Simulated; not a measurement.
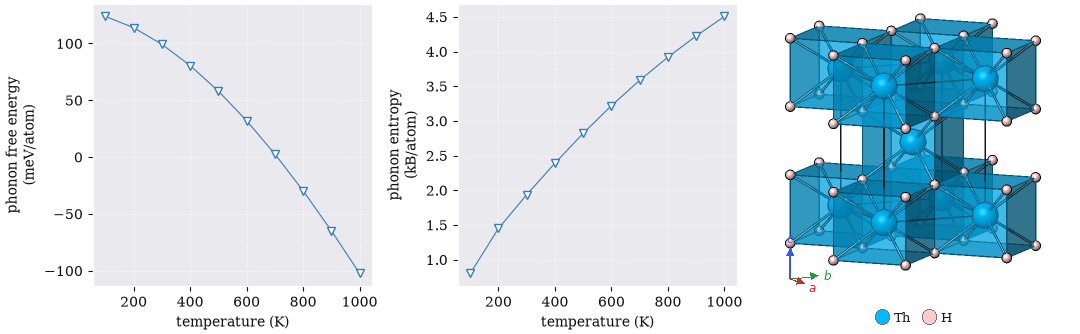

The picture above shows the phonon free energy and phonon entropy against temperature for ThH₂, space group I4/mmm (No. 139) (cell built by us, not taken from a database). The conventional cell is drawn beside the plot.

Structure:
```cif
data_structure
_symmetry_space_group_name_H-M 'P 1'
_symmetry_Int_Tables_number 1
_cell_length_a 3.8067
_cell_length_b 3.8067
_cell_length_c 3.8067
_cell_angle_alpha 116.284
_cell_angle_beta 116.284
_cell_angle_gamma 96.566
_cell_volume 40.91
loop_
_atom_site_label
_atom_site_type_symbol
_atom_site_fract_x
_atom_site_fract_y
_atom_site_fract_z
_atom_site_occupancy
Th1 Th 0.00000 0.00000 0.00000 1
H1 H 0.75000 0.25000 0.50000 1
H2 H 0.25000 0.75000 0.50000 1
```

Method: plane-wave density functional theory, PAW datasets, Gaussian smearing 0.15 eV: harmonic lattice thermodynamics at fixed volume from displacements in the supercell given; kB is Boltzmann's constant. Level: r2SCAN, no spin polarisation.

- PAW set: soft_2
- wave cutoff: 500 eV
- k mesh of unit cell: 12×12×12
- supercell: (2, 2, 2)

Read off the course of the phonon free energy.

Answer. It falls from 124 meV/atom at temperature 100 K to −102 meV/atom at 1000 K.

What does the phonon entropy do across the range?

Answer. It rises from 0.801 kB/atom at temperature 100 K to 4.507 kB/atom at 1000 K.

Note: a metal or a gap under 0.1 eV, low and unstable modes depend on mesh and smearing.

The computed values:

| temperature (K) | phonon free energy (meV/atom) | phonon entropy (kB/atom) |
| --- | --- | --- |
| 100 | 124 | 0.801 |
| 200 | 114 | 1.450 |
| 300 | 99 | 1.937 |
| 400 | 81 | 2.392 |
| 500 | 58 | 2.822 |
| 600 | 32 | 3.221 |
| 700 | 3 | 3.586 |
| 800 | −30 | 3.920 |
| 900 | −65 | 4.226 |
| 1000 | −102 | 4.507 |

Time and hardware: the r2SCAN phonon run behind this took 2.3 min of wall time on 4 threads of Intel Xeon Platinum 8488C (Sapphire Rapids), with a peak memory of 4.4 GiB. The command was `dft run input.yaml --threads 4 --pin off --max-ram 8192MiB --backend cpu --events-out ev --progress --plain --runs-dir out`. The host was shared, and the program was a development build.
